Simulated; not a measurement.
Band-structure calculation of HfO₂

HfO₂ (I4₁/amd, 6 atoms in the cell), computed with DFT PBE, scalar-relativistic, plane waves, PAW, no spin polarisation.

The structure was made by a generator, so it may or may not be a known phase.

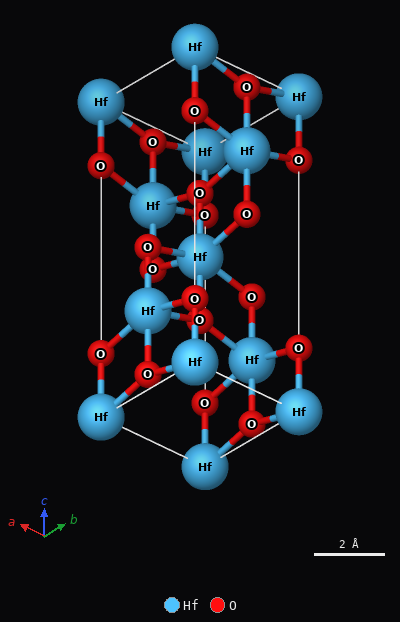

The input geometry (ball-and-stick view of the cell 2 times as large as that of the calculation, set on its symmetry axes, seen at an oblique angle). An atom can appear more than once, as a periodic image.

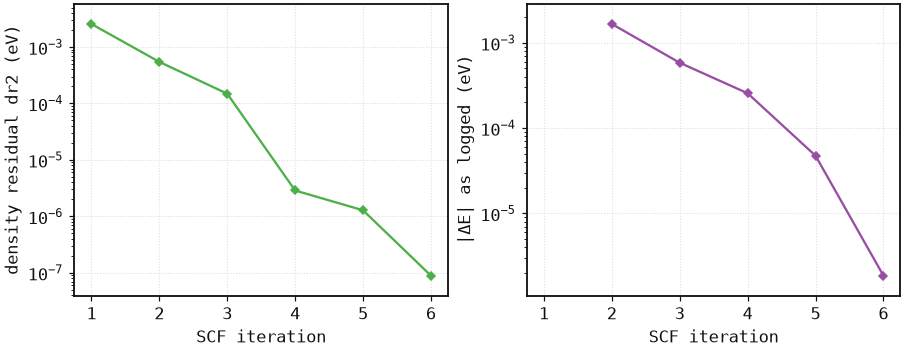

Convergence of the self-consistent field: density residual dr2 and size of the energy change against the SCF iteration. The residual falls at every step.

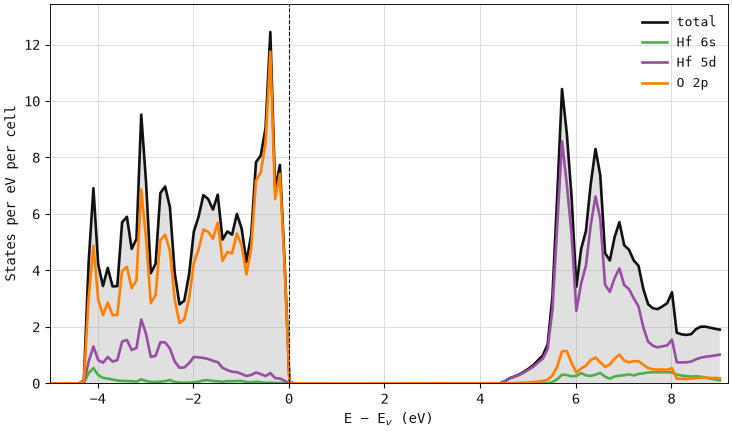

Density of states (projected on Löwdin-orthogonalised atomic shells), with energies from the valence-band top. There is a gap of 4.43 eV on the k-point mesh.

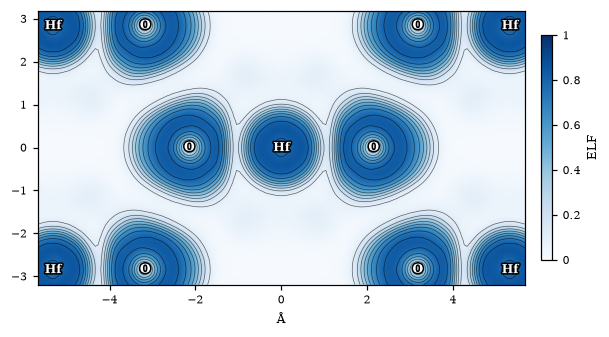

ELF on the (110) plane of the conventional cell. Atoms in the plane: Hf and O. Hf–O (2.15 Å): the ELF peaks at about 0.85 in the valence shell of O, 0.6 Å from its nucleus, and drops to about 0.15 between the two atoms. The strong features right at Hf lie inside the PAW spheres (semicore, d or f shells) and say nothing about bonding. The fields are those of the smooth PAW valence density.

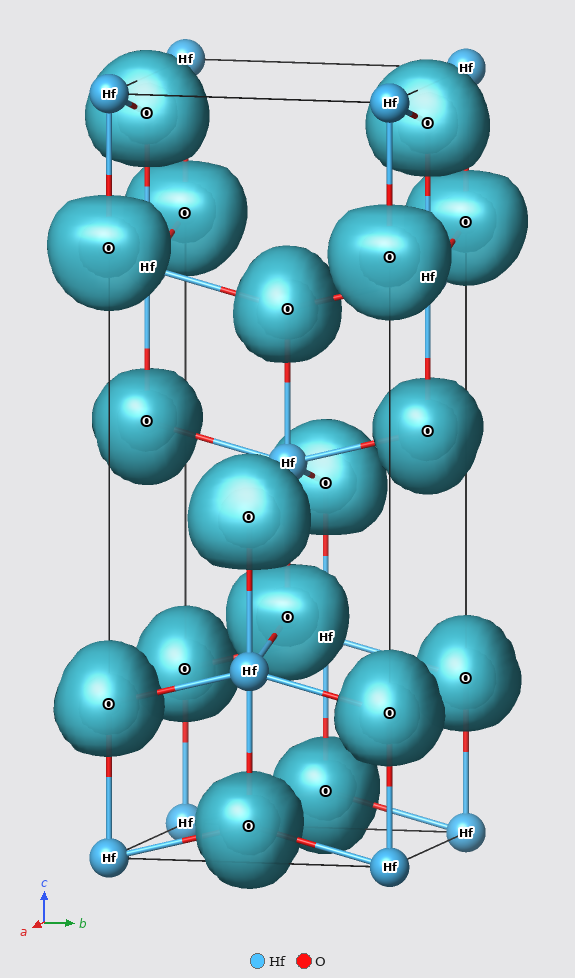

Isosurface of the electron localisation function at 0.75 (cyan), seen slightly off an axis. Only the valence region is drawn (cores and ρ < 0.01 e/Å³ removed). Sticks mark near contacts. The outline is the cell set on symmetry axes. Values along some short contacts: Hf–O (2.07 Å): the ELF peaks at about 0.85 in the valence shell of O, 0.6 Å from its nucleus, and drops to about 0.20 between the two atoms. Hf–O (2.15 Å): the ELF peaks at about 0.85 in the valence shell of O, 0.6 Å from its nucleus, and drops to about 0.15 between the two atoms.

The input and output of the run follow.

## The input
```yaml
crystal:
  lattice:
    - [-2.0092942, 2.0092942, 5.3227094]
    - [2.0092942, -2.0092942, 5.3227094]
    - [2.0092942, 2.0092942, -5.3227094]
  atoms:
    - { symbol: Hf, position: [0.0, 0.0, 0.0] }
    - { symbol: Hf, position: [0.75, 0.25, 0.5] }
    - { symbol: O, position: [0.79829, 0.79829, 0.0] }
    - { symbol: O, position: [0.95171, 0.45171, 0.5] }
    - { symbol: O, position: [0.54829, 0.04829, 0.5] }
    - { symbol: O, position: [0.20171, 0.20171, 0.0] }
basis:
  ecutwfc: 420
kpoints:
  mp_grid: { grid: [8, 8, 8] }
  band_path:
    path:
      - [[0.0, 0.0, 0.0], [0.0, 0.0, 0.5], [0.25, 0.25, 0.25], [0.0, 0.5, 0.0], [0.0, 0.0, 0.0], [0.5, 0.5, -0.5], [0.28562555, 0.71437445, -0.28562555]]
      - [[-0.28562555, 0.28562555, 0.28562555], [0.0, 0.0, 0.0]]
      - [[0.0, 0.0, 0.5], [-0.0712511, 0.0712511, 0.5]]
      - [[0.5, 0.5, -0.0712511], [0.5, 0.5, -0.5]]
    npoints: 14
hamiltonian:
  xc: pbe
scf:
  occupations: { method: gaussian, width: 0.02 }
  n_extra_bands: 15
output:
  forces: true
  stress: true
  eigenvalues: true
  populations: true
  dos: { projected: true, de: 0.02, nscf_kmesh: { grid: [12, 12, 12] } }
  bader: true
  write_density: true
  write_potential: true
  elf: true
  volumetric_format: npy
```

Command:
```bash
dft run input.yaml --threads 4 --pin off --max-ram 8192MiB --backend cpu --events-out ev --progress --plain --runs-dir out
```

## The program's output
```
scf.n_extra_bands = 15 over 38 filled bands (N_el = 76.0): the run solves 53 bands
Engine: dft, aarch64-unknown-linux-gnu
Pseudopotentials: kind: paw
Pseudopotential: Hf, paw, valence charge 26, recommended cutoff 420 eV (normal), Hf.paw
Pseudopotential: O, paw, valence charge 6, recommended cutoff 420 eV (normal), O.paw
Functional definition: PBE
  parameter kappa = 0.804
  parameter beta = 0.06672455060314922
  exchange = pbe_x(kappa = kappa, mu = beta*pi^2/3)
  correlation = pbe_c(beta = beta)
Crystal: 6 atoms, lattice volume = 85.957 Å³
Basis set: ecut = 420 eV, 1661 PW (Γ), exchange–correlation on 90×90×90 points (8 copies of the dense FFT grid, shifted against one another)
Bands: 53, of which v1, the nominal top of the filled ones, is band 38 counted from 1 (37 counted from 0)
Symmetry: 16 space group operations
Space group: I41/amd (ITA 141), of the structure as read, at distance tolerance 4.4e-5 Å
k-points: 59 of 512
Non-local potential: Hf, projectors of the file, l = 0: 3, l = 1: 2, l = 2: 2, l = 3: 3
Non-local potential: O, projectors of the file, l = 0: 2, l = 1: 2, l = 2: 1
PAW form: soft (Blöchl's): semilocal exchange-correlation on the pseudo side does not see the compensation charge
PAW one-centre angular grid: Hf, 590 points (default); XC on 64 Gauss nodes
PAW one-centre angular grid: O, 110 points (default); XC on 64 Gauss nodes
Initial density: superposition of atomic densities (neutral atoms: chi_scale 0, normalization atom), corrected by the library's trained network
Initial wavefunctions: pseudopotential atomic-orbital guess
Functional: x = pbe(κ = 0.804, μ = 0.2195149727645171), c = pbe(β = 0.06672455060314922)
SCF iter   1: F=—  HF=-33723.383176 eV  |F-HF|=—  |Δ(HF+E_count)|=         —  Δρ=2.25e-3  dr2=2.56e-3  ethr=1.77e-3  ⟨swp⟩=6.0  Hψ=10255  notcnv=0  defer=182
preconditioner: auto → Resta (q_TF=auto, 2.673 Å⁻¹)  ε∞=3.8  [insulator: Δε(μ)=4.450 eV  Ē_g=20.150 eV  σ=0.020 eV  W_gap=1.00  n_scr=32 (ndim 8)  ℏωp=34.0 eV  f_vac=0.205  D(μ)=0.00/eV (n_scr^D=0)  ε∞_Penn≈3.8]
SCF iter   2: F=—  HF=-33723.384840 eV  |F-HF|=—  |Δ(HF+E_count)|=   1.66e-3  Δρ=1.20e-3  dr2=5.45e-4  ethr=3.37e-6  ⟨swp⟩=2.2  Hψ=5885  notcnv=0  defer=450
SCF iter   3: F=—  HF=-33723.385424 eV  |F-HF|=—  |Δ(HF+E_count)|=   5.83e-4  Δρ=5.54e-4  dr2=1.49e-4  ethr=7.17e-7  ⟨swp⟩=2.0  Hψ=3739  notcnv=0  defer=450
SCF iter   4: F=—  HF=-33723.385680 eV  |F-HF|=—  |Δ(HF+E_count)|=   2.56e-4  Δρ=6.86e-5  dr2=2.87e-6  ethr=1.96e-7  ⟨swp⟩=2.0  Hψ=4837  notcnv=0  defer=450
SCF iter   5: F=—  HF=-33723.385632 eV  |F-HF|=—  |Δ(HF+E_count)|=   4.75e-5  Δρ=5.17e-5  dr2=1.28e-6  ethr=3.78e-9  ⟨swp⟩=2.0  Hψ=4852  notcnv=0  defer=450
SCF iter   6: F=-33723.385634 eV  HF=-33723.385634 eV  |F-HF|=1.02e-7  |Δ(HF+E_count)|=   1.87e-6  Δρ=1.09e-5  dr2=8.90e-8  ethr=1.32e-10  ⟨swp⟩=11.8  Hψ=22266  notcnv=0
SCF 1 converged in 6 iterations: F = -33723.385634 eV  dr2 = 8.90e-8
  greatest PAW one-centre occupation: 0.999 electrons in one spin orbital (limit 2), on the Hf atom at site 1 (counted from 0), in its partial waves of l = 0
NSCF: frozen V_eff on 130 k-points
NSCF: frozen V_eff on 163 k-points
SCF converged after 6 iterations
Free energy (F): -33723.385634 eV
Harris-Foulkes:  -33723.385634 eV  (|F-HF|=1.02e-7)
Internal energy: -33723.385634 eV  (E = F + TS)
E sigma→0 (E₀):  -33723.385634 eV
Fermi energy:    11.871269 eV
--- Per-component energies (eV) ---
  E_band       = -297.222117
  E_kinetic    = 1540.351680
  E_local      = -14609.180348  (includes V_loc(G=0)·N_el)
  E_nonlocal   = -2293.719665
  E_hartree    = 6633.270250
  E_xc         = -893.984583
  E_vxc        = -907.200515  (∫ρ·V_xc dr)
  E_paw        = -14487.218776  (= ΣΔE_a)
  E_vpaw       = 2705.989002  (= ΣTr[D̂ρ^β])
  E_aug_tail   = 0.009863  (compensation charges beyond the density's cutoff)
  E_ewald      = -9612.914055
  E_smearing   = -0.000000  (= −TS)
  E_closure    = 0.000000  (closes the sum)
  Σ components = -33723.385634   (vs F -33723.385634, Δ=0.00e0)
--- Forces (eV/Å), atoms counted from 1 ---
  atom   1  Hf    -0.00000000     0.00000000     0.00000000
  atom   2  Hf     0.00000000     0.00000000     0.00000000
  atom   3  O     -0.00000000     0.00000000     0.00005142
  atom   4  O     -0.00000000     0.00000000    -0.00005142
  atom   5  O      0.00000000     0.00000000     0.00005142
  atom   6  O      0.00000000    -0.00000000    -0.00005142
  max |Σ_I F_I| component: 8.67e-19 eV/Å
--- Stress (GPa, compression-positive) ---
        0.019329       0.000000       0.000000
        0.000000       0.019329      -0.000000
        0.000000      -0.000000       0.033730
  P = ⅓ Tr σ = 0.0241 GPa (0.241 kbar)
--- Band table (eV; the first three rows and the last of 59) ---
  k-point 0: bands = ["-50.2490", "-50.2232", "-19.3216", "-19.0031", "-19.0031", "-18.9257", "-18.9257", "-18.8030", "-7.3570", "-6.5716", "-6.2907", "-6.2778", "-0.1162", "-0.1162", "-0.1088", "-0.1088", "-0.1012", "-0.0849", "-0.0849", "-0.0813", "-0.0796", "-0.0740", "-0.0694", "-0.0694", "-0.0564", "-0.0412", "6.0996", "6.6313", "6.6313", "7.0995", "7.7609", "8.2009", "8.2009", "8.9759", "9.2223", "9.2223", "9.3914", "9.3914", "14.0840", "15.0484", "15.3348", "16.6362", "16.6362", "16.7604", "16.7604", "18.3706", "18.6678", "19.2458", "20.3823", "20.6287", "21.9199", "23.9765", "24.1246"]
  k-point 1: bands = ["-50.2477", "-50.2239", "-19.3200", "-19.0411", "-19.0215", "-18.9514", "-18.9284", "-18.8003", "-7.2074", "-6.4661", "-6.2091", "-6.1925", "-0.1234", "-0.1095", "-0.1095", "-0.1076", "-0.1016", "-0.0941", "-0.0889", "-0.0824", "-0.0814", "-0.0704", "-0.0695", "-0.0646", "-0.0492", "-0.0253", "6.1295", "6.1537", "6.4133", "7.0891", "7.9307", "8.1246", "8.3817", "8.8415", "8.8872", "8.9112", "9.1119", "9.5076", "14.6365", "15.3733", "15.6442", "16.1826", "16.3063", "16.3894", "16.6225", "18.6662", "18.8154", "19.5882", "20.7244", "21.2381", "21.8343", "23.0411", "23.5742"]
  k-point 2: bands = ["-50.2442", "-50.2260", "-19.3167", "-19.1258", "-19.0639", "-19.0129", "-18.9270", "-18.8074", "-6.8212", "-6.2210", "-6.0054", "-5.9837", "-0.1342", "-0.1128", "-0.1110", "-0.1048", "-0.0964", "-0.0936", "-0.0908", "-0.0881", "-0.0811", "-0.0692", "-0.0665", "-0.0524", "-0.0398", "-0.0016", "5.5706", "6.0444", "6.2126", "7.1945", "7.4337", "7.8529", "7.8983", "7.9395", "8.4611", "8.8854", "9.3174", "9.5815", "15.2839", "15.5674", "15.7283", "15.9523", "15.9868", "17.0467", "17.1106", "18.9139", "19.3382", "19.3990", "20.6966", "21.9184", "22.5817", "22.7798", "23.8618"]
  k-point 58: bands = ["-50.2361", "-50.2361", "-19.0704", "-19.0704", "-19.0294", "-19.0294", "-18.8989", "-18.8989", "-6.8083", "-6.8083", "-6.4425", "-6.4425", "-0.1051", "-0.1051", "-0.1011", "-0.1011", "-0.0914", "-0.0914", "-0.0913", "-0.0913", "-0.0822", "-0.0822", "-0.0706", "-0.0706", "-0.0599", "-0.0599", "6.4618", "6.4618", "6.6180", "6.6180", "8.2315", "8.2315", "8.4777", "8.4777", "8.9356", "8.9356", "9.6585", "9.6585", "14.6538", "14.6538", "16.4103", "16.4103", "16.6998", "16.6998", "17.0145", "17.0145", "18.8394", "18.8394", "20.3571", "20.3571", "23.5754", "23.5754", "24.4819"]
--- Löwdin populations: 6 sites ---
  site symbol       q [e]
     0     Hf     24.5308
     1     Hf     24.5308
     2      O      6.6850
     3      O      6.6850
     4      O      6.6850
     5      O      6.6850
  spilling = 0.002611 (of n_electrons = 76.000000)
--- Bader charges: 6 sites ---
  site symbol  charge [e]  shift [e]
     0     Hf      2.6435     0.0060
     1     Hf      2.6435     0.0061
     2      O     -1.3218     0.0030
     3      O     -1.3218     0.0030
     4      O     -1.3218     0.0030
     5      O     -1.3218     0.0030
  estimated error of the sums over rays = 2.0e-4 e
```

## File populations.tsv
```
# site	symbol	l	j	q
# orbitals = lowdin
# n_electrons = 76.000000
# spilling = 0.002611
0	Hf	0_5S	-	1.971779
0	Hf	0_6S	-	0.423875
0	Hf	1_5P	-	5.982681
0	Hf	2_5D	-	2.156183
0	Hf	3_4F	-	13.996261
1	Hf	0_5S	-	1.971779
1	Hf	0_6S	-	0.423875
1	Hf	1_5P	-	5.982681
1	Hf	2_5D	-	2.156183
1	Hf	3_4F	-	13.996261
2	O	0_2S	-	1.698795
2	O	1_2P	-	4.986203
3	O	0_2S	-	1.698795
3	O	1_2P	-	4.986203
4	O	0_2S	-	1.698795
4	O	1_2P	-	4.986203
5	O	0_2S	-	1.698795
5	O	1_2P	-	4.986203
```

## Key numbers

```json
{"quantity": "outcome", "value": "converged"}
{"quantity": "space group (tolerance 0.01 Å)", "value": "I4₁/amd (141)"}
{"quantity": "electrons treated", "value": "76"}
{"quantity": "free energy", "value": "−33723.3856 eV"}
{"quantity": "Fermi energy", "value": "11.871 eV"}
{"quantity": "gap on the k-point mesh", "value": "4.43 eV"}
{"quantity": "gap on the band path", "value": "4.43 eV"}
{"quantity": "pressure", "value": "0.02 GPa"}
{"quantity": "largest force (length of the vector)", "value": "under 0.001 eV/Å"}
{"quantity": "hardware", "value": "4 threads of Arm Neoverse V1, 24 GiB of memory available, shared host"}
{"quantity": "wall time", "value": "30 s (CPU time 2 min)"}
{"quantity": "peak memory", "value": "0.72 GiB"}
```

Spin–orbit coupling is left out, which matters for Hf.
